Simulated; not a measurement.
K$_{2}$PtH$_{6}$: geometry relaxation (part 1 of 2)

The run: geometry relaxation of K$_{2}$PtH$_{6}$ (P-31m, 9 atoms in the cell). Method and program: DFT PBEsol, scalar-relativistic, plane waves, PAW, no spin polarisation.

The structure was made by swapping elements on the sites of another compound; it need not be a known phase. It belongs to a series of runs on one base structure; here: Li2ZrF6 type (P-31m, No. 162). Figures and captions count atoms from 1; the log counts them from 0 in places.

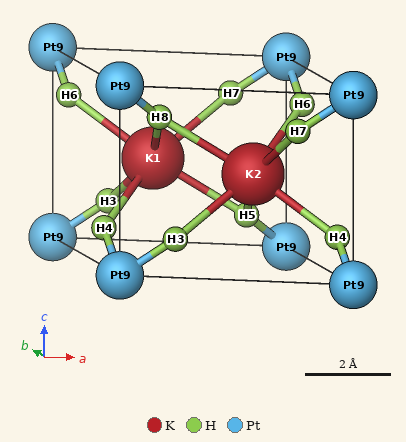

Figure 1. The structure as given in the input (ball-and-stick view of the cell of the calculation, seen slightly off an axis; atoms are numbered from 1 in the order of the input). An atom can appear more than once, as a periodic image.

Summary

- outcome: converged
- space group (tolerance 0.01 Å): P-31m (162)
- electrons treated: 42
- free energy: −15512.2136 eV
- Fermi energy: 4.826 eV
- gap on the k-point mesh: 3.64 eV
- pressure: 0.01 GPa
- final volume: 127.59 Å³
- largest force (length of the vector) at the end: 0.001 eV/Å
- final cell: a = 5.696 Å, b = 5.696 Å, c = 4.540 Å, α = 90.00°, β = 90.00°, γ = 120.00°
- hardware: 1 thread of Arm Neoverse V1, 24 GiB of memory available, shared host
- wall time: 30 s
- peak memory: 0.43 GiB

Spin–orbit coupling is left out, which matters for Pt.

The input
```yaml
crystal:
  lattice:
    - [5.6821697011, 0.0, 0.0]
    - [-2.8410848506, 4.9209033098, 0.0]
    - [0.0, 0.0, 4.5505839587]
  atoms:
    - { symbol: K, position: [0.3333333333, 0.6666666667, 0.5] }
    - { symbol: K, position: [0.6666666667, 0.3333333333, 0.5] }
    - { symbol: H, position: [0.2377481591, 0.0, 0.2028400108] }
    - { symbol: H, position: [0.0, 0.2377481591, 0.2028400108] }
    - { symbol: H, position: [0.7622518409, 0.7622518409, 0.2028400108] }
    - { symbol: H, position: [0.0, 0.7622518409, 0.7971599892] }
    - { symbol: H, position: [0.7622518409, 0.0, 0.7971599892] }
    - { symbol: H, position: [0.2377481591, 0.2377481591, 0.7971599892] }
    - { symbol: Pt, position: [0.0, 0.0, 0.0] }
basis:
  ecutwfc: 420
kpoints:
  mp_grid: { grid: [6, 6, 6] }
hamiltonian:
  xc: pbesol
scf:
  occupations: { method: gaussian, width: 0.02 }
output:
  forces: true
  stress: true
  eigenvalues: true
  write_density: true
  write_potential: true
  elf: true
  volumetric_format: npy
relax:
  adjacent_minimum: "off"
  f_tol: 0.01
  max_steps: 80
  cell: { stress_tol: 0.05 }
```

Launched with:
```bash
dft run input.yaml --threads 1 --pin off --max-ram 2560MiB --backend cpu --events-out ev --progress --plain --runs-dir out
```

The program's output
```
Engine: dft, aarch64-unknown-linux-gnu
Pseudopotentials: kind: paw
Pseudopotential: K, paw, valence charge 9, recommended cutoff 420 eV (normal), K.paw
Pseudopotential: H, paw, valence charge 1, recommended cutoff 420 eV (normal), H.paw
Pseudopotential: Pt, paw, valence charge 18, recommended cutoff 420 eV (normal), Pt.paw
Functional definition: PBEsol
  exchange = pbesol_x
  correlation = pbesol_c
Crystal: 9 atoms, lattice volume = 127.241 Å³
Basis set: ecut = 420 eV, 2475 PW (Γ), exchange–correlation on 80×80×64 points (8 copies of the dense FFT grid, shifted against one another)
Bands: 30, of which v1, the nominal top of the filled ones, is band 21 counted from 1 (20 counted from 0)
Symmetry: 12 space group operations
Space group: P-31m (ITA 162), of the structure as read, at distance tolerance 5.0e-5 Å
k-points: 34 of 216
Non-local potential: K, projectors of the file, l = 0: 3, l = 1: 2, l = 2: 2
Non-local potential: H, projectors of the file, l = 0: 2, l = 1: 1
Non-local potential: Pt, projectors of the file, l = 0: 3, l = 1: 2, l = 2: 2, l = 3: 1
PAW form: soft (Blöchl's): semilocal exchange-correlation on the pseudo side does not see the compensation charge
PAW frozen core: K, regenerated for the run's functional, and the local potential with it (the file was generated under x = pbe(κ = 0.804, μ = 0.2195149727645171), c = pbe(β = 0.06672455060314922))
PAW frozen core: Pt, regenerated for the run's functional, and the local potential with it (the file was generated under x = pbe(κ = 0.804, μ = 0.2195149727645171), c = pbe(β = 0.06672455060314922))
PAW one-centre angular grid: K, 110 points (default); XC on 64 Gauss nodes
PAW one-centre angular grid: H, 110 points (default); XC on 64 Gauss nodes
PAW one-centre angular grid: Pt, 590 points (default); XC on 64 Gauss nodes
Initial density: superposition of atomic densities (neutral atoms: chi_scale 0, normalization atom), corrected by the library's trained network
Initial wavefunctions: pseudopotential atomic-orbital guess
Functional: x = pbesol(κ = 0.804, μ = 0.12345679012345678), c = pbesol(β = 0.046)
SCF iter   1: F=—  HF=-15512.238154 eV  |F-HF|=—  |Δ(HF+E_count)|=         —  Δρ=8.96e-3  dr2=1.37e-1  ethr=1.77e-3  ⟨swp⟩=6.8  Hψ=4982  notcnv=0
preconditioner: auto → Resta (q_TF=auto, 2.268 Å⁻¹)  ε∞=2.9  [insulator: Δε(μ)=3.600 eV  Ē_g=13.022 eV  σ=0.020 eV  W_gap=1.00  n_scr=26 (ndim 8)  ℏωp=18.0 eV  f_vac=0.089  D(μ)=0.00/eV (n_scr^D=0)  ε∞_Penn≈2.9]
SCF iter   2: F=—  HF=-15512.214660 eV  |F-HF|=—  |Δ(HF+E_count)|=   2.35e-2  Δρ=3.91e-3  dr2=1.86e-2  ethr=3.26e-4  ⟨swp⟩=2.0  Hψ=1823  notcnv=0  defer=69
SCF iter   3: F=—  HF=-15512.212359 eV  |F-HF|=—  |Δ(HF+E_count)|=   2.30e-3  Δρ=1.85e-3  dr2=4.03e-3  ethr=4.44e-5  ⟨swp⟩=2.0  Hψ=1455  notcnv=0  defer=71
SCF iter   4: F=—  HF=-15512.212745 eV  |F-HF|=—  |Δ(HF+E_count)|=   3.86e-4  Δρ=5.25e-4  dr2=3.85e-4  ethr=9.60e-6  ⟨swp⟩=2.0  Hψ=1490  notcnv=0  defer=71
SCF iter   5: F=—  HF=-15512.212937 eV  |F-HF|=—  |Δ(HF+E_count)|=   1.91e-4  Δρ=7.27e-5  dr2=7.81e-6  ethr=9.16e-7  ⟨swp⟩=2.0  Hψ=1336  notcnv=0  defer=71
SCF iter   6: F=—  HF=-15512.212945 eV  |F-HF|=—  |Δ(HF+E_count)|=   8.47e-6  Δρ=6.63e-6  dr2=7.92e-8  ethr=2.38e-10  ⟨swp⟩=11.9  Hψ=7463  notcnv=0
SCF iter   7: F=-15512.212945 eV  HF=-15512.212945 eV  |F-HF|=5.68e-9  |Δ(HF+E_count)|=   1.86e-7  Δρ=1.43e-6  dr2=3.83e-9  ethr=1.89e-10  ⟨swp⟩=6.4  Hψ=5474  notcnv=0
SCF 1 converged in 7 iterations: F = -15512.212945 eV  dr2 = 3.83e-9
  greatest PAW one-centre occupation: 1.000 electrons in one spin orbital (limit 2), on the Pt atom at site 8 (counted from 0), in its partial waves of l = 0
relax step   1: F+E_penalty+E_count = -15512.21294545 eV  Δ(F+E_penalty+E_count) = +0.000e0 eV  max|allowed force component| = 9.434e-3 eV/Å  Δτ_max = 0.0000 Å  P = +0.055 GPa  Ω = 127.241 Å³  (7 SCF iters, dr2 threshold 1.00e-7 eV, accepted)
Crystal: 9 atoms, lattice volume = 127.588 Å³
Basis set: ecut = 420 eV, 2535 PW (Γ), exchange–correlation on 80×80×64 points (8 copies of the dense FFT grid, shifted against one another)
Initial density: handed on by an earlier stage of this run
Initial wavefunctions: those handed on with the density
iter 1 solved again at ethr=1.99e-6 eV; its pass at ethr=3.10e-3 eV (dr2=8.34e-4 eV) is discarded
SCF iter   1: F=—  HF=-15512.213578 eV  |F-HF|=—  |Δ(HF+E_count)|=         —  Δρ=9.24e-4  dr2=8.19e-4  ethr=1.99e-6  ⟨swp⟩=2.2  Hψ=5279  notcnv=0
preconditioner: auto → Resta (q_TF=auto, 2.267 Å⁻¹)  ε∞=2.9  [insulator: Δε(μ)=3.638 eV  Ē_g=12.944 eV  σ=0.020 eV  W_gap=1.00  n_scr=26 (ndim 8)  ℏωp=18.0 eV  f_vac=0.075  D(μ)=0.00/eV (n_scr^D=0)  ε∞_Penn≈2.9]
SCF iter   2: F=—  HF=-15512.213439 eV  |F-HF|=—  |Δ(HF+E_count)|=   1.39e-4  Δρ=4.62e-4  dr2=1.41e-4  ethr=1.95e-6  ⟨swp⟩=2.0  Hψ=1324  notcnv=0
SCF iter   3: F=—  HF=-15512.213417 eV  |F-HF|=—  |Δ(HF+E_count)|=   2.27e-5  Δρ=2.12e-4  dr2=3.24e-5  ethr=3.37e-7  ⟨swp⟩=2.0  Hψ=1669  notcnv=0
SCF iter   4: F=—  HF=-15512.213401 eV  |F-HF|=—  |Δ(HF+E_count)|=   1.59e-5  Δρ=1.94e-5  dr2=2.40e-7  ethr=7.72e-8  ⟨swp⟩=2.0  Hψ=1323  notcnv=0
SCF iter   5: F=—  HF=-15512.213406 eV  |F-HF|=—  |Δ(HF+E_count)|=   5.23e-6  Δρ=2.54e-6  dr2=1.14e-8  ethr=4.53e-11  ⟨swp⟩=9.0  Hψ=6107  notcnv=0
SCF iter   6: F=-15512.213406 eV  HF=-15512.213406 eV  |F-HF|=1.19e-9  |Δ(HF+E_count)|=   1.08e-8  Δρ=6.58e-7  dr2=9.51e-10  ethr=2.71e-11  ⟨swp⟩=5.0  Hψ=5066  notcnv=0
SCF 2 converged in 6 iterations: F = -15512.213406 eV  dr2 = 9.51e-10
relax step   2: F+E_penalty+E_count = -15512.21340619 eV  Δ(F+E_penalty+E_count) = -4.607e-4 eV  max|allowed force component| = 1.395e-3 eV/Å  Δτ_max = 0.0110 Å  P = +0.012 GPa  Ω = 127.588 Å³  energy of the carried Pulay correction = -2.023e-4 eV  (6 SCF iters, dr2 threshold 1.90e-8 eV, accepted)
Initial wavefunctions: pseudopotential atomic-orbital guess (no wavefunctions were taken with the density)
iter 1 solved again at ethr=1.24e-7 eV; its pass at ethr=3.10e-3 eV (dr2=5.22e-5 eV) is discarded
SCF iter   1: F=—  HF=-15512.213490 eV  |F-HF|=—  |Δ(HF+E_count)|=         —  Δρ=5.41e-5  dr2=8.84e-8  ethr=1.24e-7  ⟨swp⟩=3.1  Hψ=7729  notcnv=0
preconditioner: auto → Resta (q_TF=auto, 2.267 Å⁻¹)  ε∞=2.9  [insulator: Δε(μ)=3.638 eV  Ē_g=12.939 eV  σ=0.020 eV  W_gap=1.00  n_scr=26 (ndim 8)  ℏωp=18.0 eV  f_vac=0.074  D(μ)=0.00/eV (n_scr^D=0)  ε∞_Penn≈2.9]
SCF iter   2: F=—  HF=-15512.213545 eV  |F-HF|=—  |Δ(HF+E_count)|=   5.58e-5  Δρ=2.73e-5  dr2=2.25e-8  ethr=2.10e-10  ⟨swp⟩=2.0  Hψ=1606  notcnv=0
SCF iter   3: F=—  HF=-15512.213565 eV  |F-HF|=—  |Δ(HF+E_count)|=   1.96e-5  Δρ=2.51e-6  dr2=5.92e-9  ethr=5.36e-11  ⟨swp⟩=2.0  Hψ=1530  notcnv=0
SCF iter   4: F=—  HF=-15512.213565 eV  |F-HF|=—  |Δ(HF+E_count)|=   8.00e-8  Δρ=5.65e-7  dr2=1.33e-10  ethr=1.41e-11  ⟨swp⟩=2.0  Hψ=1283  notcnv=0
SCF iter   5: F=-15512.213565 eV  HF=-15512.213565 eV  |F-HF|=9.64e-11  |Δ(HF+E_count)|=   5.84e-9  Δρ=1.46e-7  dr2=3.67e-11  ethr=1.00e-12  ⟨swp⟩=5.9  Hψ=3921  notcnv=0
SCF 3 converged in 5 iterations: F = -15512.213565 eV  dr2 = 3.67e-11
relax step   3: F+E_penalty+E_count = -15512.21356513 eV  Δ(F+E_penalty+E_count) = -1.589e-4 eV  max|allowed force component| = 1.391e-3 eV/Å  Δτ_max = 0.0000 Å  P = +0.013 GPa  Ω = 127.588 Å³  stress off target by 2.05e-2 GPa  SCF on the basis re-selected at this cell (its energy is not comparable with the rows above)  (5 SCF iters)
```

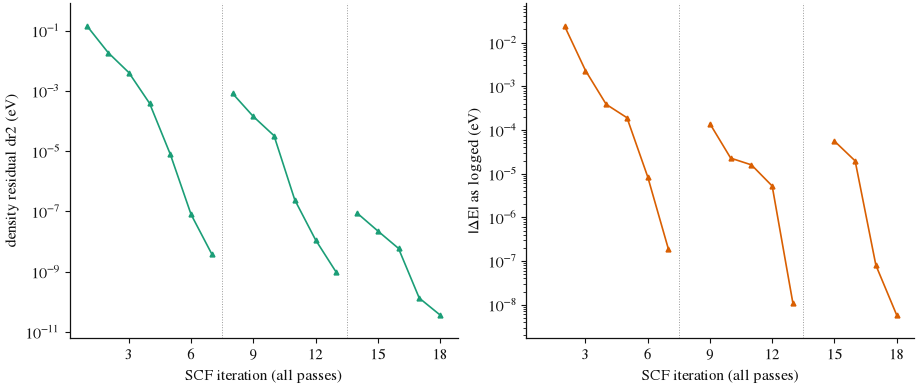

Figure 2. Convergence of the self-consistent field: density residual dr2 and size of the energy change against the SCF iteration. The dotted lines part the SCF passes of the relaxation: geometry steps, rejected trials and re-solves on a re-selected basis. The passes take 7, 6 and 5 iterations.

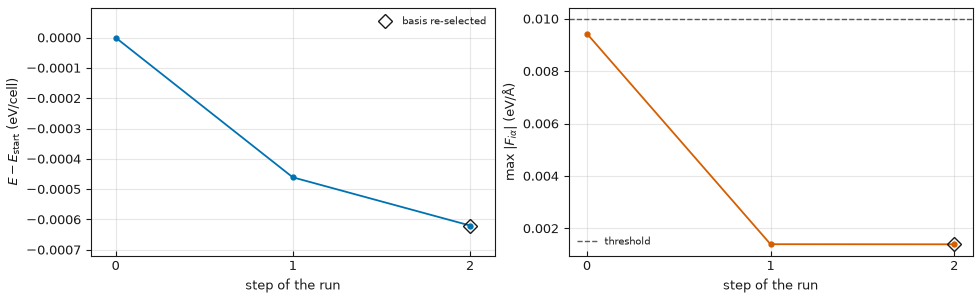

Figure 3. Progress of the relaxation, step by step (the first geometry is step 0 here and step 1 in the log). Over 1 geometry step the energy falls by 0.5 meV per cell of the calculation. The largest force component goes from 0.0094 to 0.0014 eV/Å. Pressure: 0.06 GPa at the start and 0.01 GPa at the end. The largest moves relative to the cell, 0.011 Å, are those of H3, H4, H5, H6, H7 and H8. K and Pt stay in place. Cell: a = b 5.682 → 5.696 Å (+0.3 %), c 4.551 → 4.540 Å (−0.2 %). Volume +0.3 %. The space group stays P-31m (No. 162). A last SCF at the same geometry on a re-selected plane-wave basis shifts the energy by −0.2 meV per cell of the calculation. (Atoms are counted from 1 in the order of the input.)

```
basis re-selected at this cell: Δ(F+E_penalty+E_count) = -1.589e-4 eV, ΔP = +0.001 GPa vs the last step (what re-selecting the basis moved, of the pressure what is left beyond the Pulay correction that the steps carried, after the strain that the cell walked since its last selection, with what the two solves' SCF thresholds leave and, on support functions, any second-order correction that the steps lacked; it is no measure of the basis error at this ecutwfc). This SCF's stress stands 2.05e-2 GPa from its target on what of the cell is left free (relax.cell.stress_tol is 5.00e-2 GPa) and its largest allowed force component is 1.39e-3 eV/Å (relax.f_tol is 1.00e-2 eV/Å): within both
SCF converged after 5 iterations
Free energy (F): -15512.213565 eV
Harris-Foulkes:  -15512.213565 eV  (|F-HF|=9.64e-11)
Internal energy: -15512.213565 eV  (E = F + TS)
E sigma→0 (E₀):  -15512.213565 eV
Fermi energy:    4.826130 eV
```
